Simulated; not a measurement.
## Band-structure calculation of GaAs

- system: GaAs (8 atoms in the cell)
- method: DFT PBE, scalar-relativistic, plane waves, PAW, no spin polarisation

The structure was made by a generator, so it may or may not be a known phase.

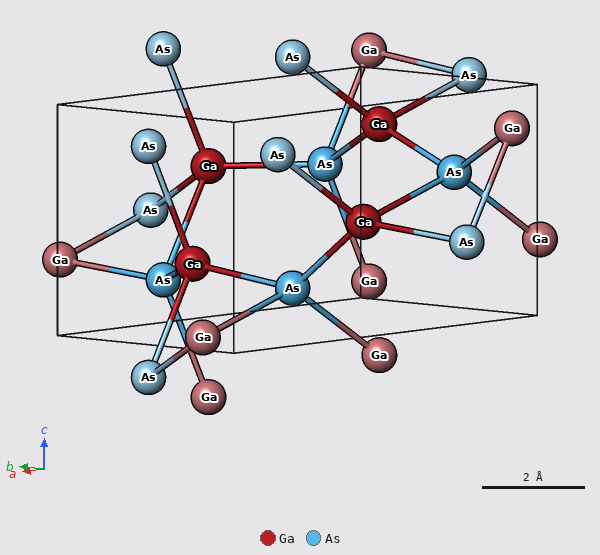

**Figure 1.** The input geometry (ball-and-stick view of the cell of the calculation, seen at an oblique angle; neighbours outside the cell are drawn fainter). Near neighbours in the crystal (not all of them lie inside the picture): Ga has 4 As at 2.48 to 2.60 Å; As has 4 Ga at 2.48 to 2.60 Å.

## Results in brief

```tsv
quantity	value
outcome	converged
space group (tolerance 0.01 Å)	Aea2 (41)
electrons treated	112
free energy	−34556.9672 eV
Fermi energy	7.645 eV
gap on the k-point mesh	none (metallic)
pressure	0.00 GPa
largest force (length of the vector)	0.005 eV/Å
hardware	1 thread of Arm Neoverse V1, 24 GiB of memory available, shared host
wall time	8.2 min
peak memory	1.4 GiB
```

## Input file
```yaml
crystal:
  lattice:
    - [9.1796651659, 0.0, 0.0]
    - [0.0, 3.2228512644, 3.2441040342]
    - [0.0, -3.2228512644, 3.2441040342]
  atoms:
    - { symbol: Ga, position: [0.1307375003, 0.7604760159, 0.3687398959] }
    - { symbol: Ga, position: [0.8692624997, 0.3687398959, 0.7604760159] }
    - { symbol: Ga, position: [0.6307375003, 0.8687398959, 0.2604760159] }
    - { symbol: Ga, position: [0.3692624997, 0.2604760159, 0.8687398959] }
    - { symbol: As, position: [0.629027371, 0.1218464226, 0.7489376655] }
    - { symbol: As, position: [0.370972629, 0.7489376655, 0.1218464226] }
    - { symbol: As, position: [0.129027371, 0.2489376655, 0.6218464226] }
    - { symbol: As, position: [0.870972629, 0.6218464226, 0.2489376655] }
basis:
  ecutwfc: 420
kpoints:
  mp_grid: { grid: [4, 8, 8] }
  band_path:
    path:
      - [[0.0, 0.0, 0.0], [0.0, 0.5, 0.5], [0.0, 0.50326487, 0.49673513]]
      - [[0.0, 0.49673513, -0.49673513], [0.0, 0.0, 0.0], [0.5, 0.0, 0.0], [0.5, 0.49673513, -0.49673513]]
      - [[0.5, 0.50326487, 0.49673513], [0.5, 0.5, 0.5], [0.0, 0.5, 0.5]]
      - [[0.0, 0.0, 0.0], [0.0, 0.5, 0.0], [0.5, 0.5, 0.0], [0.5, 0.0, 0.0], [0.5, 0.5, 0.5]]
    npoints: 14
hamiltonian:
  xc: pbe
scf:
  occupations: { method: gaussian, width: 0.1 }
  n_extra_bands: 20
output:
  forces: true
  stress: true
  eigenvalues: true
  populations: true
  dos: { projected: true, de: 0.02, nscf_kmesh: { grid: [5, 10, 10] } }
  bader: true
  write_density: true
  write_potential: true
  elf: true
  volumetric_format: npy
```

Run as:
```bash
dft run input.yaml --threads 1 --pin off --max-ram 2560MiB --backend cpu --events-out ev --progress --plain --runs-dir out
```

## The program's output
```
scf.n_extra_bands = 20 over 56 filled bands (N_el = 112.0): the run solves 76 bands
Engine: dft, aarch64-unknown-linux-gnu
Pseudopotentials: kind: paw
Pseudopotential: Ga, paw, valence charge 13, recommended cutoff 420 eV (normal), Ga.paw
Pseudopotential: As, paw, valence charge 15, recommended cutoff 420 eV (normal), As.paw
Functional definition: PBE
  parameter kappa = 0.804
  parameter beta = 0.06672455060314922
  exchange = pbe_x(kappa = kappa, mu = beta*pi^2/3)
  correlation = pbe_c(beta = beta)
Crystal: 8 atoms, lattice volume = 191.952 Å³
Basis set: ecut = 420 eV, 3735 PW (Γ), exchange–correlation on 128×64×64 points (8 copies of the dense FFT grid, shifted against one another)
Bands: 76, of which v1, the nominal top of the filled ones, is band 56 counted from 1 (55 counted from 0)
Symmetry: 4 space group operations
Space group: Aea2 (ITA 41), of the structure as read, at distance tolerance 5.8e-5 Å
k-points: 63 of 256 (time reversal used)
Non-local potential: Ga, projectors of the file, l = 0: 2, l = 1: 2, l = 2: 3, l = 3: 1
Non-local potential: As, projectors of the file, l = 0: 2, l = 1: 2, l = 2: 3, l = 3: 1
PAW form: soft (Blöchl's): semilocal exchange-correlation on the pseudo side does not see the compensation charge
PAW one-centre angular grid: Ga, 590 points (default); XC on 64 Gauss nodes
PAW one-centre angular grid: As, 590 points (default); XC on 64 Gauss nodes
Initial density: superposition of atomic densities (neutral atoms: chi_scale 0, normalization atom), corrected by the library's trained network
Initial wavefunctions: pseudopotential atomic-orbital guess
Functional: x = pbe(κ = 0.804, μ = 0.2195149727645171), c = pbe(β = 0.06672455060314922)
SCF iter   1: F=—  HF=-34556.970563 eV  |F-HF|=—  |Δ(HF+E_count)|=         —  Δρ=2.18e-3  dr2=9.44e-3  ethr=1.77e-3  ⟨swp⟩=5.1  Hψ=17130  notcnv=0  defer=205
preconditioner: auto → LDOS  [metal: Δε(μ)=0.066 eV  Ē_g=15.849 eV  σ=0.100 eV  W_gap=0.33  n_scr=54 (ndim 8)  ℏωp=22.7 eV  f_vac=0.052  D(μ)=0.82/eV (n_scr^D=2)  β→1.0]
SCF iter   2: F=—  HF=-34556.968975 eV  |F-HF|=—  |Δ(HF+E_count)|=   1.59e-3  Δρ=1.36e-3  dr2=2.99e-3  ethr=8.43e-6  ⟨swp⟩=2.0  Hψ=9076  notcnv=0  defer=398
SCF iter   3: F=—  HF=-34556.967420 eV  |F-HF|=—  |Δ(HF+E_count)|=   1.55e-3  Δρ=4.27e-4  dr2=3.35e-4  ethr=2.67e-6  ⟨swp⟩=2.0  Hψ=7472  notcnv=0  defer=398
SCF iter   4: F=—  HF=-34556.967135 eV  |F-HF|=—  |Δ(HF+E_count)|=   2.85e-4  Δρ=7.69e-5  dr2=2.03e-5  ethr=2.99e-7  ⟨swp⟩=2.0  Hψ=6209  notcnv=0  defer=398
SCF iter   5: F=—  HF=-34556.967242 eV  |F-HF|=—  |Δ(HF+E_count)|=   1.07e-4  Δρ=2.33e-5  dr2=1.41e-6  ethr=1.82e-8  ⟨swp⟩=2.0  Hψ=7472  notcnv=0  defer=398
SCF iter   6: F=—  HF=-34556.967242 eV  |F-HF|=—  |Δ(HF+E_count)|=   9.35e-8  Δρ=6.65e-6  dr2=1.62e-7  ethr=1.26e-9  ⟨swp⟩=2.0  Hψ=7474  notcnv=0  defer=398
SCF iter   7: F=-34556.967242 eV  HF=-34556.967242 eV  |F-HF|=4.18e-9  |Δ(HF+E_count)|=   1.87e-8  Δρ=2.00e-6  dr2=7.64e-9  ethr=8.93e-11  ⟨swp⟩=12.4  Hψ=31040  notcnv=0
SCF 1 converged in 7 iterations: F = -34556.967242 eV  dr2 = 7.64e-9
  greatest PAW one-centre occupation: 0.999 electrons in one spin orbital (limit 2), on the As atom at site 4 (counted from 0), in its partial waves of l = 2
```

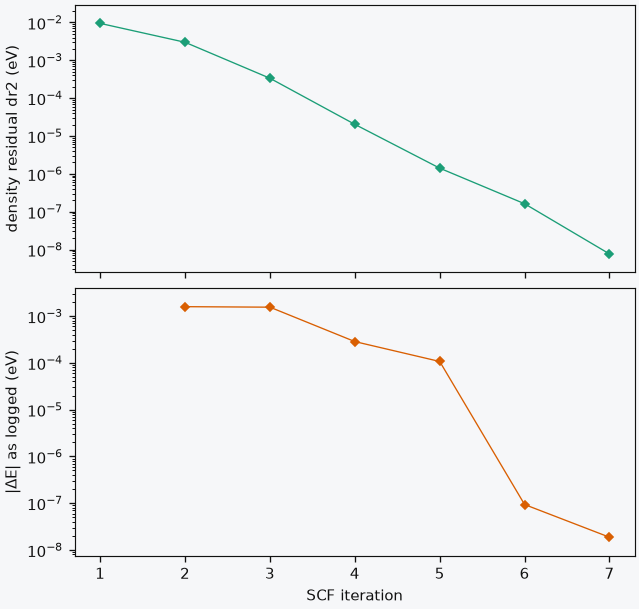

**Figure 2.** Convergence of the self-consistent field: density residual dr2 and size of the energy change against the SCF iteration. The residual falls at every step.

```
NSCF: frozen V_eff on 158 k-points
NSCF: frozen V_eff on 93 k-points
SCF converged after 7 iterations
Free energy (F): -34556.967242 eV
Harris-Foulkes:  -34556.967242 eV  (|F-HF|=4.18e-9)
Internal energy: -34556.962936 eV  (E = F + TS)
E sigma→0 (E₀):  -34556.965089 eV
Entropy (-TS):   -0.004306 eV (-0.538 meV/atom)
Fermi energy:    7.644869 eV
--- Per-component energies (eV) ---
  E_band       = -1325.014821
  E_kinetic    = 870.065416
  E_local      = -15973.871987  (includes V_loc(G=0)·N_el)
  E_nonlocal   = -985.162107
  E_hartree    = 8011.317346
  E_xc         = -590.295247
  E_vxc        = -544.759637  (∫ρ·V_xc dr)
  E_paw        = -15294.265310  (= ΣΔE_a)
  E_vpaw       = -713.913439  (= ΣTr[D̂ρ^β])
  E_aug_tail   = -0.000388  (compensation charges beyond the density's cutoff)
  E_ewald      = -10594.750660
  E_smearing   = -0.004306  (= −TS)
  E_closure    = -0.000000  (closes the sum)
  Σ components = -34556.967242   (vs F -34556.967242, Δ=0.00e0)
--- Forces (eV/Å), atoms counted from 1 ---
  atom   1  Ga    -0.00265896     0.00009460     0.00363760
  atom   2  Ga     0.00265896    -0.00009460     0.00363760
  atom   3  Ga    -0.00265896    -0.00009460     0.00363760
  atom   4  Ga     0.00265896     0.00009460     0.00363760
  atom   5  As    -0.00241929    -0.00174872    -0.00363934
  atom   6  As     0.00241929     0.00174872    -0.00363934
  atom   7  As    -0.00241929     0.00174872    -0.00363934
  atom   8  As     0.00241929    -0.00174872    -0.00363934
  max |Σ_I F_I| component: 6.93e-6 eV/Å
--- Stress (GPa, compression-positive) ---
       -0.030485       0.000000       0.000000
        0.000000       0.013682       0.000000
        0.000000       0.000000       0.021331
  P = ⅓ Tr σ = 0.0015 GPa (0.015 kbar)
--- Band table (eV; the first three rows and the last of 63) ---
  k-point 0: bands = ["-27.7028", "-27.7027", "-27.7023", "-27.7019", "-27.6934", "-27.6924", "-27.6913", "-27.6904", "-27.6828", "-27.6820", "-27.6805", "-27.6800", "-27.6712", "-27.6711", "-27.6705", "-27.6704", "-27.6670", "-27.6669", "-27.6665", "-27.6664", "-7.4780", "-7.4368", "-7.4115", "-7.4033", "-7.4001", "-7.3971", "-7.3893", "-7.3846", "-7.3783", "-7.3689", "-7.3649", "-7.3627", "-7.3597", "-7.3443", "-7.3425", "-7.3374", "-7.3104", "-7.2937", "-7.2935", "-7.2793", "-4.8929", "-3.5876", "-3.5655", "-1.9407", "2.0117", "2.2976", "2.3698", "3.2882", "4.1955", "4.5979", "5.4233", "5.5179", "5.8720", "6.6986", "6.8358", "7.5980", "7.8493", "7.8936", "7.9327", "9.4732", "10.0473", "10.2681", "11.6158", "12.5572", "12.5636", "12.9659", "13.3409", "13.3717", "14.0710", "14.0864", "14.2219", "14.3934", "14.4519", "15.3199", "15.8337", "16.2013"]
  k-point 1: bands = ["-27.7028", "-27.7026", "-27.7023", "-27.7019", "-27.6934", "-27.6925", "-27.6912", "-27.6904", "-27.6828", "-27.6821", "-27.6805", "-27.6801", "-27.6712", "-27.6711", "-27.6705", "-27.6704", "-27.6670", "-27.6668", "-27.6665", "-27.6664", "-7.4764", "-7.4352", "-7.4191", "-7.4067", "-7.3975", "-7.3959", "-7.3846", "-7.3839", "-7.3777", "-7.3682", "-7.3654", "-7.3610", "-7.3600", "-7.3440", "-7.3432", "-7.3380", "-7.3104", "-7.2949", "-7.2928", "-7.2795", "-4.8125", "-3.5548", "-3.5050", "-2.0389", "1.7296", "2.0744", "2.2975", "3.4342", "4.2876", "4.7381", "5.3442", "5.5855", "5.6170", "6.5488", "6.6196", "7.6441", "7.7339", "8.3191", "8.4268", "9.7830", "9.9159", "10.3303", "11.6680", "11.7900", "12.5376", "12.6642", "13.0250", "13.4100", "13.6925", "13.9863", "14.3903", "14.8831", "15.2119", "15.6179", "15.9716", "16.2695"]
  k-point 2: bands = ["-27.7028", "-27.7025", "-27.7024", "-27.7019", "-27.6933", "-27.6926", "-27.6911", "-27.6905", "-27.6827", "-27.6822", "-27.6805", "-27.6801", "-27.6711", "-27.6710", "-27.6707", "-27.6705", "-27.6669", "-27.6667", "-27.6666", "-27.6663", "-7.4719", "-7.4327", "-7.4313", "-7.4104", "-7.3962", "-7.3929", "-7.3824", "-7.3794", "-7.3757", "-7.3673", "-7.3664", "-7.3586", "-7.3578", "-7.3451", "-7.3431", "-7.3388", "-7.3101", "-7.2984", "-7.2904", "-7.2802", "-4.5794", "-3.4945", "-3.3372", "-2.3057", "1.1458", "1.4667", "2.4153", "3.7538", "4.5019", "4.6746", "5.0473", "5.5880", "5.7385", "6.2155", "6.4371", "7.4281", "7.7120", "8.5505", "9.2982", "9.7335", "10.4301", "10.8900", "11.0258", "11.6085", "12.3727", "12.5110", "12.8453", "13.3055", "13.3668", "13.8025", "14.6676", "14.8449", "15.7130", "16.0488", "16.1954", "16.3138"]
  k-point 62: bands = ["-27.7025", "-27.7025", "-27.7020", "-27.7020", "-27.6932", "-27.6932", "-27.6906", "-27.6906", "-27.6825", "-27.6825", "-27.6803", "-27.6803", "-27.6711", "-27.6711", "-27.6708", "-27.6708", "-27.6667", "-27.6667", "-27.6663", "-27.6663", "-7.4547", "-7.4547", "-7.4387", "-7.4387", "-7.3819", "-7.3819", "-7.3806", "-7.3806", "-7.3675", "-7.3675", "-7.3580", "-7.3580", "-7.3429", "-7.3429", "-7.3405", "-7.3405", "-7.3090", "-7.3090", "-7.2823", "-7.2823", "-3.2365", "-3.2365", "-2.8963", "-2.8963", "0.9066", "0.9066", "1.4219", "1.4219", "3.9598", "3.9598", "4.5475", "4.5475", "5.6395", "5.6395", "5.8395", "5.8395", "9.8590", "9.8590", "10.0594", "10.0594", "12.1682", "12.1682", "12.8180", "12.8180", "13.7111", "13.7111", "14.0619", "14.0619", "14.6896", "14.6896", "15.3099", "15.3099", "16.5321", "16.5321", "17.2554", "17.2554"]
--- Löwdin populations: 8 sites ---
  site symbol       q [e]
     0     Ga     12.9200
     1     Ga     12.9200
     2     Ga     12.9200
     3     Ga     12.9200
     4     As     15.0329
     5     As     15.0329
     6     As     15.0329
     7     As     15.0329
  spilling = 0.001685 (of n_electrons = 112.000000)
--- Bader charges: 8 sites ---
  site symbol  charge [e]  shift [e]
     0     Ga      0.6377     0.0003
     1     Ga      0.6377     0.0003
     2     Ga      0.6377     0.0003
     3     Ga      0.6377     0.0003
     4     As     -0.6377     0.0003
     5     As     -0.6377     0.0003
     6     As     -0.6377     0.0003
     7     As     -0.6377     0.0003
  estimated error of the sums over rays = 2.7e-4 e
```

## File bader_charges.tsv
```
# site	symbol	x_ang	y_ang	z_ang	partial_charge_e	electrons	volume_ang3	relative_density_drop	shared_charge_e	partial_wave_shift_e
# quadrature_error_electrons = 2.7e-4
0	Ga	1.2001	1.2625	3.6633	0.63766	30.36234	18.67	-	0.63766	0.00034
1	Ga	7.9795	-1.2625	3.6633	0.63768	30.36232	18.67	-	0.63768	0.00034
2	Ga	5.7900	1.9603	3.6633	0.63767	30.36233	18.67	-	0.63767	0.00034
3	Ga	3.3897	-1.9603	3.6633	0.63768	30.36232	18.67	-	0.63768	0.00034
4	As	5.7743	-2.0210	2.8249	-0.63767	33.63767	29.32	-	-0.63767	0.00034
5	As	3.4054	2.0210	2.8249	-0.63767	33.63767	29.32	-	-0.63767	0.00034
6	As	1.1844	-1.2018	2.8249	-0.63767	33.63767	29.32	-	-0.63767	0.00034
7	As	7.9952	1.2018	2.8249	-0.63768	33.63768	29.32	-	-0.63768	0.00034
```

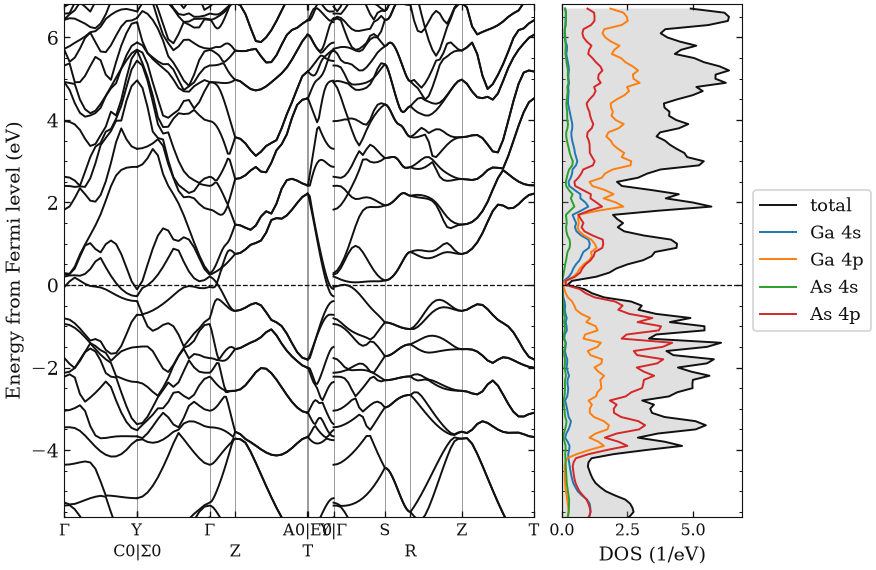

**Figure 3.** Band structure along Γ–Y–C0|Σ0–Γ–Z–A0|E0–T–Y|Γ–S–R–Z–T and density of states (projected on Löwdin-orthogonalised atomic shells), with energies from the Fermi level. Bands cross the Fermi level: a metal at this level of theory.

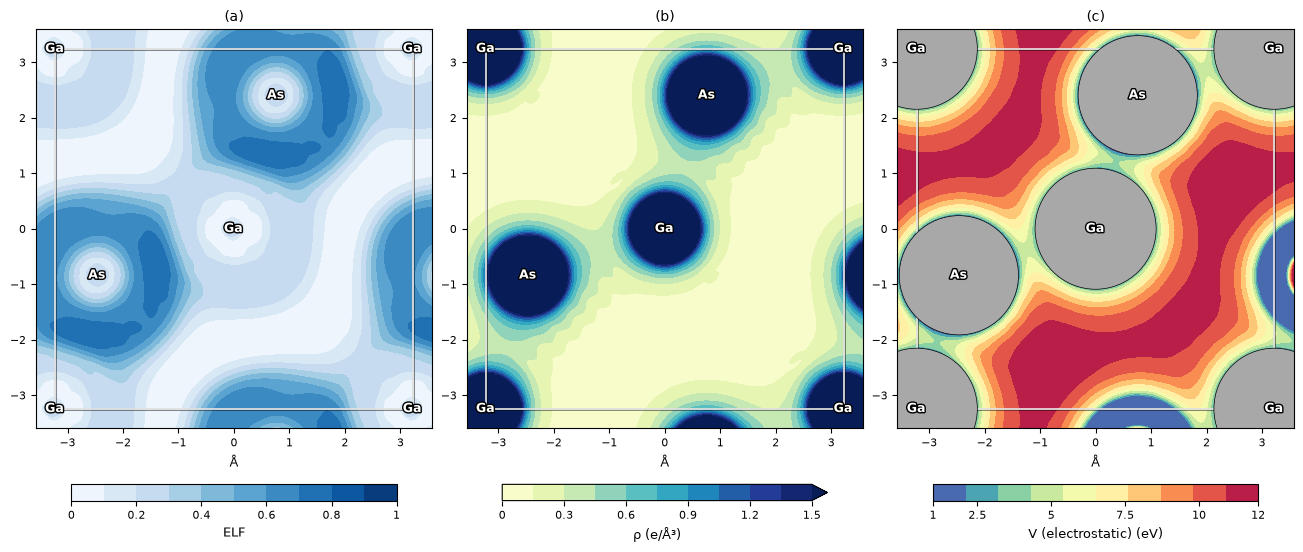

**Figure 4.** (a) electron localisation function; (b) valence pseudo-density; (c) electrostatic potential (local pseudopotential plus Hartree) felt by an electron on the (100) plane of the conventional cell. Grey discs, where drawn, cover atomic cores. The section cuts through Ga and As sites. Ga–As (2.52 Å): ρ is about 0.43 e/Å³ halfway; the ELF peaks at about 0.75 between the atoms (a shared electron pair). Ga–As (2.60 Å): ρ at the midpoint is about 0.38 e/Å³; the ELF peaks at about 0.75 between the atoms, which marks a shared electron pair. The density dies away to nearly zero in the voids. Outside the cores the potential energy rises away from the atoms and is highest about 2.3 Å from the nearest atoms; outside the discs it spans about 11 eV, and its zero is arbitrary. Core electrons are frozen (PAW), so the fields are smoothed inside the atomic spheres.

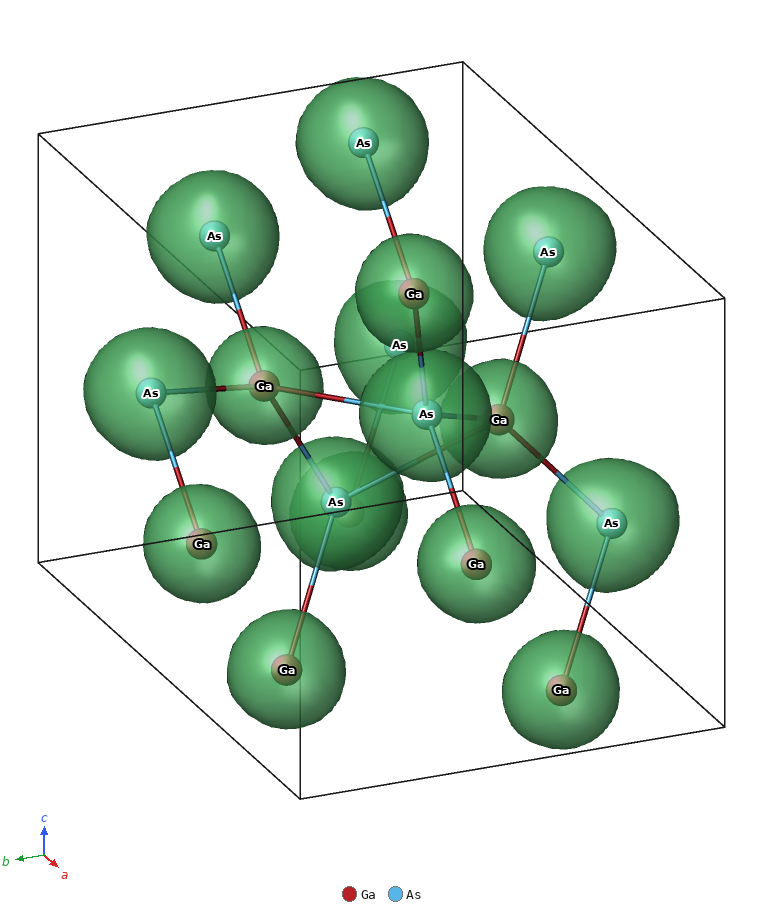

**Figure 5.** Isosurface of the valence pseudo-density at 0.6 e/Å³ (green), seen at an oblique angle. Sticks mark near contacts. The outline is the cell set on symmetry axes. At this value the density breaks into separate islands; it holds about 75 % of the electrons treated as valence (semicore included). It is pinched off along the Ga–As (2.48 Å), Ga–As (2.52 Å) and Ga–As (2.60 Å) contacts. On the grid the lowest density along these lines, outside the cores, is 0.45 e/Å³ (Ga–As, 2.48 Å), 0.42 e/Å³ (Ga–As, 2.52 Å) and 0.37 e/Å³ (Ga–As, 2.60 Å).
